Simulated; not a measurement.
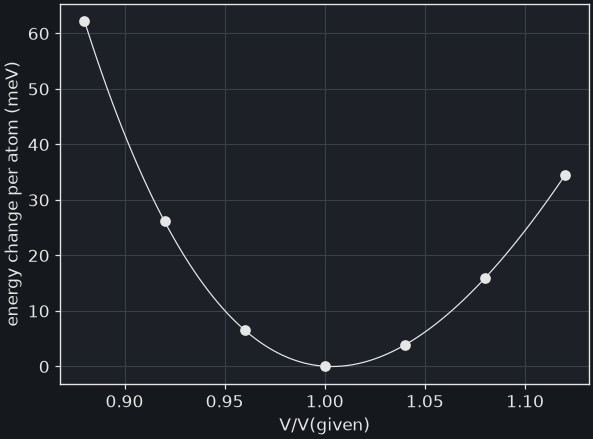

The plot gives the computed energy change per atom against V/V(given).

Calculation: plane-wave DFT, scalar-relativistic PAW made under PBE with cores redone for the functional, no dispersion; the given relaxed cell is scaled uniformly, energy at zero smearing counts from the unscaled cell, pressure at the given Fermi-Dirac smearing is positive in compression. Level: r2SCAN, no spin polarisation.

Q: For which of these solids was it computed?
A. Ga, P6_3/mmc (No. 194), 18.0 Å³/atom
B. Nb, P6_3/mmc (No. 194), 18.6 Å³/atom
C. Se, P6_3/mmc (No. 194), 22.1 Å³/atom

A: A, Ga: energy change per atom from 0.00 meV to 62.24 meV, V0 18.09 Å³/atom, B0 56.3 GPa. The others give: Nb, energy change per atom from 0 meV to 167 meV, V0 18.56 Å³/atom, B0 167 GPa; Se, energy change per atom from 0.00 meV to 84.50 meV, V0 21.98 Å³/atom, B0 71.8 GPa.

Run times: 21 timed runs behind this (r2SCAN equation of state; inputs of 2 to 4 atoms) needed 8.5 to 41 s of wall time each (median 14 s), on one thread of Intel Xeon Platinum 8259CL (Skylake/Cascade Lake). The hosts were shared with other jobs. The program was a development build.
